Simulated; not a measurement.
```yaml
crystal:
  lattice:
    - [2.82698, 0.00000, 0.00000]
    - [-1.41349, 2.44824, 0.00000]
    - [0.00000, 0.00000, 20.80325]
  atoms:
    - { symbol: Al, position: [0.33333, 0.66667, 0.05565] }
    - { symbol: Al, position: [0.33333, 0.66667, 0.25000] }
    - { symbol: Al, position: [0.33333, 0.66667, 0.44435] }
    - { symbol: Al, position: [0.66667, 0.33333, 0.75000] }
    - { symbol: Al, position: [0.66667, 0.33333, 0.94435] }
    - { symbol: Al, position: [0.66667, 0.33333, 0.55565] }
    - { symbol: Cu, position: [0.33333, 0.66667, 0.65329] }
    - { symbol: Cu, position: [0.33333, 0.66667, 0.84671] }
    - { symbol: Cu, position: [0.66667, 0.33333, 0.15329] }
    - { symbol: Cu, position: [0.66667, 0.33333, 0.34671] }
```

Space group P6₃/mmc; a structure generated by program, which may or may not match a known phase; computed without spin polarisation.

All numbers below come from DFT PBE, scalar-relativistic, plane waves, PAW.

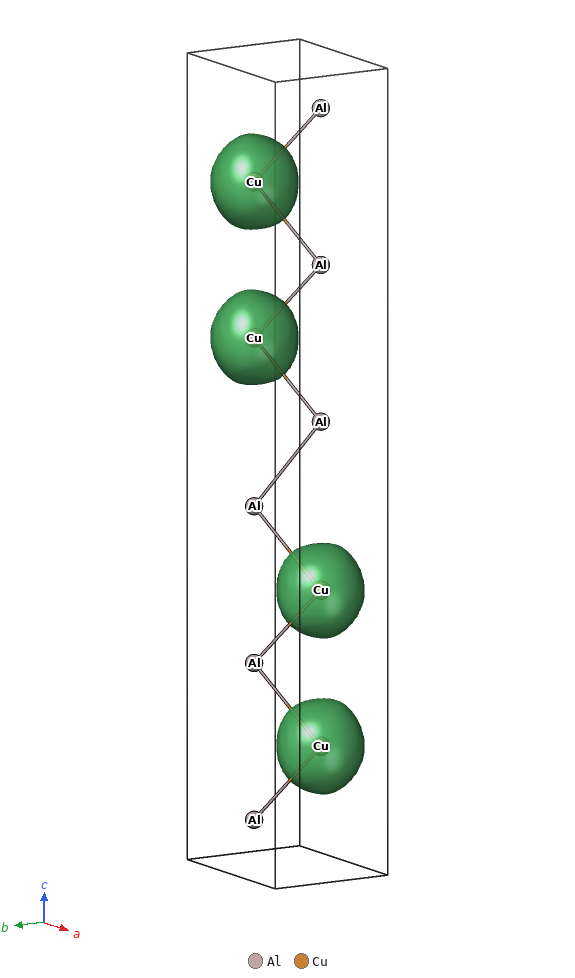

Al₃Cu₂. Isosurface of the valence pseudo-density at 0.3 e/Å³ (green), seen at an oblique angle. Sticks mark near contacts.

In a PAW calculation such maps are meaningful between the atoms, not at the nuclei.

Question: Which contacts does the surface bridge?

Answer: At this value the density breaks into separate islands; it holds about 75 % of the electrons treated as valence (semicore included). It bridges none of the near contacts. It is pinched off along the sampled Al–Cu (2.59 Å), Al–Al (2.83 Å) and Cu–Cu (2.83 Å) contacts. On the grid the lowest density along these lines, outside the cores, is 0.24 e/Å³ (Al–Cu, 2.59 Å), 0.21 e/Å³ (Al–Al, 2.83 Å) and 0.19 e/Å³ (Cu–Cu, 2.83 Å).

Time and hardware: the PBE single point behind this (10 atoms in its input) needed 4.5 min (wall time) on one thread of Intel Xeon Platinum 8259CL (Skylake/Cascade Lake), with a peak memory of 1.1 GiB. Launch command: `dft run input.yaml --threads 1 --pin off --max-ram 2560MiB --backend cpu --events-out ev --progress --plain --runs-dir out`. The host was shared, so the time is rough. The program was a development build.
